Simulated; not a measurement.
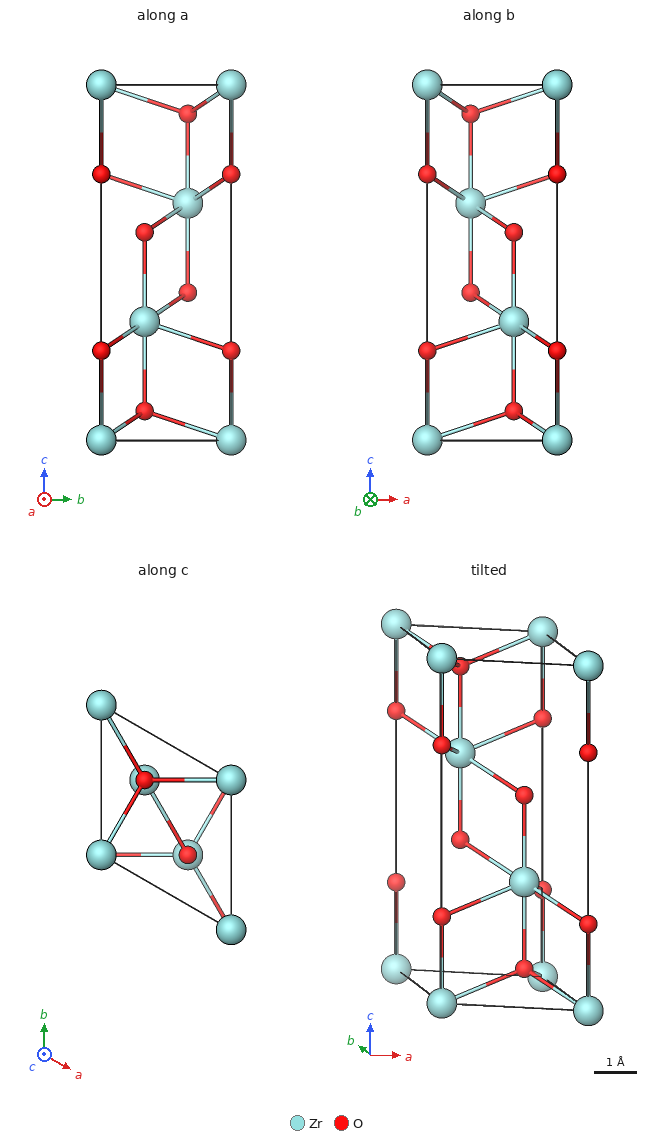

We look at a ball-and-stick model of the crystal along the a axis, along the b axis, along the c axis and slightly off an axis. Thin lines show the conventional unit cell, with boundary atoms drawn in all their periodic places.

Lattice parameters: a = 3.653 Å, b = 3.653 Å, c = 8.661 Å, α = 90.00°, β = 90.00°, γ = 120.00°.

### Record the structure as a table of Wyckoff sites, with free fractional coordinates to two decimals.

Space group R-3m:H (No. 166).
| atom | site | x | y | z |
| --- | --- | --- | --- | --- |
| Zr | 3a | 0.00 | 0.00 | 0.00 |
| O | 6c | 0.3333 | 0.6667 | 0.92 |

Provenance: a structure type filled with these elements by a generator (whether the compound takes this form wasn't checked). The cell was then strained or its atoms displaced on purpose. The program was used for an electronic-structure calculation on it.

At this level of theory the cell isn't at rest (stretched, at -6 GPa), so its distances can differ from those at equilibrium, the more so the softer the solid.

Timing: the HSE06 single point behind this (3 atoms in its input) took 11 s of wall time on 4 threads of AMD EPYC 9R45 (Zen 5), with a peak memory of 1.3 GiB. The host was shared, so the time is rough. The program was a development build.
